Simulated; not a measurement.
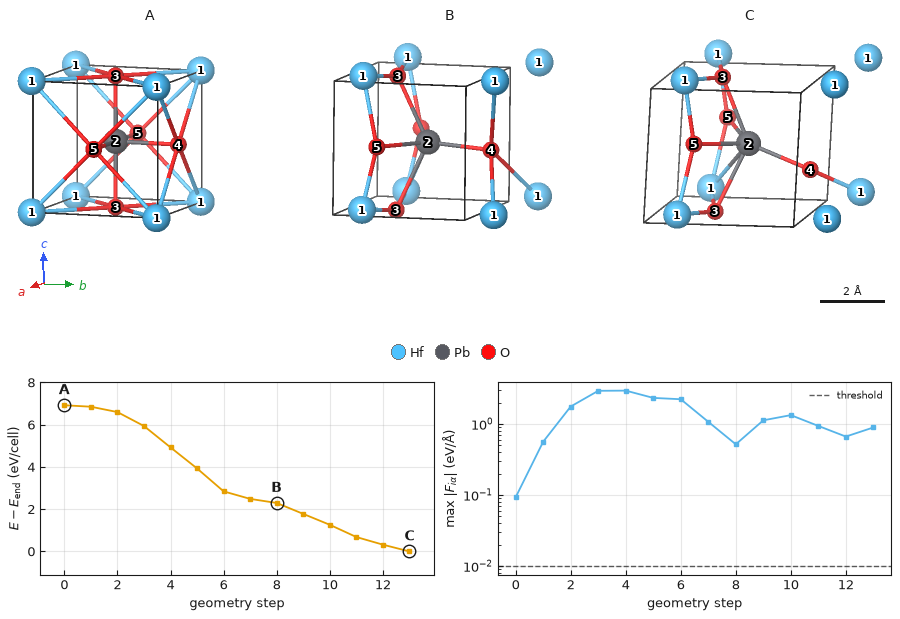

Frames of a relaxation of a crystal of HfPbO3 (built on the CsCaCl3-8 type type), marked on the history of the run. A ball-and-stick model of the cell of the calculation, seen slightly off an axis.

Computed with an electronic-structure code, DFT, PBEsol, plane waves, PAW.

The input:
```yaml
crystal:
  lattice:
    - [4.15422745, 0.0, 0.0]
    - [0.00041348, 4.1549883, 0.0]
    - [0.00168455, 0.00094723, 4.15722783]
  atoms:
    - { symbol: Hf, position: [0.0019864, 0.99075326, 0.00034147] }
    - { symbol: Pb, position: [0.50173691, 0.4876744, 0.49993183] }
    - { symbol: O, position: [0.50466655, 0.48607435, 0.999911] }
    - { symbol: O, position: [0.49983324, 0.98784109, 0.49818694] }
    - { symbol: O, position: [0.0017789, 0.4876539, 0.50162776] }
kpoints:
  mp_grid: { grid: [6, 6, 6] }
hamiltonian:
  xc: pbesol
scf:
  occupations: { method: fermi_dirac, width: 0.03 }
relax:
  f_tol: 0.01
  cell: {}
  max_steps: 120
output:
  write_density: true
  write_potential: true
  elf: true
  volumetric_format: npy
```

Launched with:
```bash
dft run input.yaml --threads 2 --pin off --max-ram 2211MiB --backend cpu --events-out ev --progress --plain --runs-dir out
```

Describe the path.

The run was cut off at its time limit before the relaxation converged, so the last structure is only a point on the way. After 13 geometry steps the energy has fallen by 6.923 eV per cell of the calculation. Largest force component: 0.093 eV/Å at the start, 0.89 eV/Å at the end. The pressure goes from 5.83 to 2.63 GPa. The atom that moves furthest relative to the cell is Hf1 (1.42 Å along [1 3 1]). By element the largest moves are Hf 1.42 Å, O 1.02 Å, Pb 0.36 Å. Cell: a 4.154 → 3.979 Å (−4.2 %), b 4.155 → 5.104 Å (+22.8 %), c 4.157 → 4.229 Å (+1.7 %), α 90.0° → 87.1°, β 90.0° → 99.5°, γ 90.0° → 82.9°. Volume +16.8 %. Some distances before and after: Hf1–O5 2.944 → 5.367 Å, Hf1–O5 (another image) 2.951 → 5.249 Å, Hf1–O3 2.944 → 5.117 Å, Hf1–O3 (another image) 2.959 → 4.612 Å. Near contacts open, among them: Pb2–O4 (2.08 → 3.16 Å). Among the angles between lasting bonds that change: Pb2–O5–Pb2 179.6° → 113.3°, O5–Pb2–O5 179.6° → 113.3°, O5–Hf1–O5 90.4° → 152.9°. Within 0.06 Å the space group is Pm-3m at the start and P1 at the end; at a tighter tolerance it can be lower. From step 0 to 8: Hf1 moves most (1.02 Å), volume +11.4 %, energy −4.628 eV per cell of the calculation. From step 8 to 13: O4 moves most (0.71 Å), volume +4.9 %, energy −2.295 eV per cell of the calculation.

Run time: the PBEsol relaxation behind this (5 atoms in its input) was stopped at its time limit after 9.4 min of wall time on 2 threads of Arm Neoverse N1, with a peak memory of 0.54 GiB. The host was shared with other jobs. The program was a development build.
